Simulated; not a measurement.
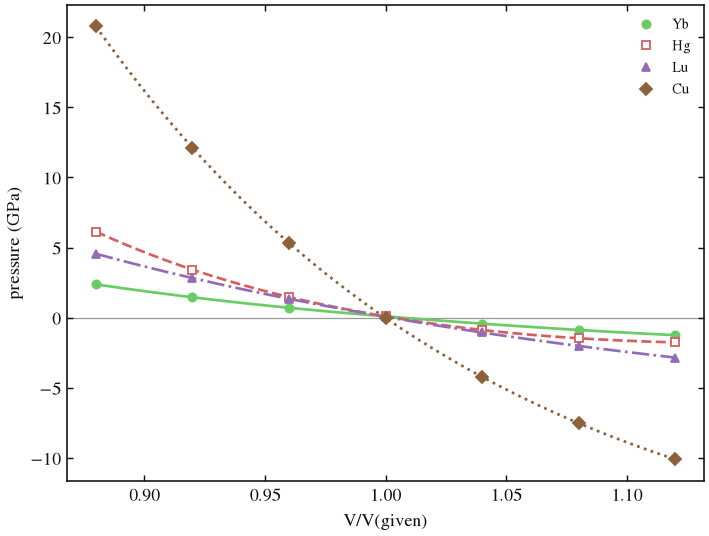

The figure shows the pressure against V/V(given), with one curve for each element, for Cu, Hg, Lu and Yb (all in space group Pm-3m (No. 221)).

How it was computed, with an electronic-structure code: plane-wave DFT, scalar-relativistic PAW made under PBE with cores redone for the functional, no dispersion; the given relaxed cell is scaled uniformly, energy at zero smearing counts from the unscaled cell, pressure at the given Fermi-Dirac smearing is positive in compression. Level: r2SCAN, no spin polarisation.

```csv
setting,value
wave cutoff,500 eV
smearing width,0.1 eV
```

Settings that differ: Yb: k mesh 11×11×11; Hg: k mesh 12×12×12; Lu: k mesh 11×11×11; Cu: k mesh 15×15×15; V(given) differs: Yb 35.69 Å³/atom, Hg 27.24 Å³/atom, Lu 32.00 Å³/atom, Cu 13.30 Å³/atom.

For Yb: read off the course of the pressure.

It falls from 2.38 GPa at V/V(given) 0.88 to −1.24 GPa at 1.12, and changes sign near 1.01.

For Hg: what does the pressure do across the range?

It falls from 6.14 GPa at V/V(given) 0.88 to −1.76 GPa at 1.12, and changes sign near 1.00.

Timing: 28 timed runs behind this (r2SCAN equation of state) took 3.6 to 14 s of wall time each (median 7.8 s), on one thread of Intel Xeon Platinum 8259CL (Skylake/Cascade Lake). The hosts were shared, so the times are rough. The program was a development build.
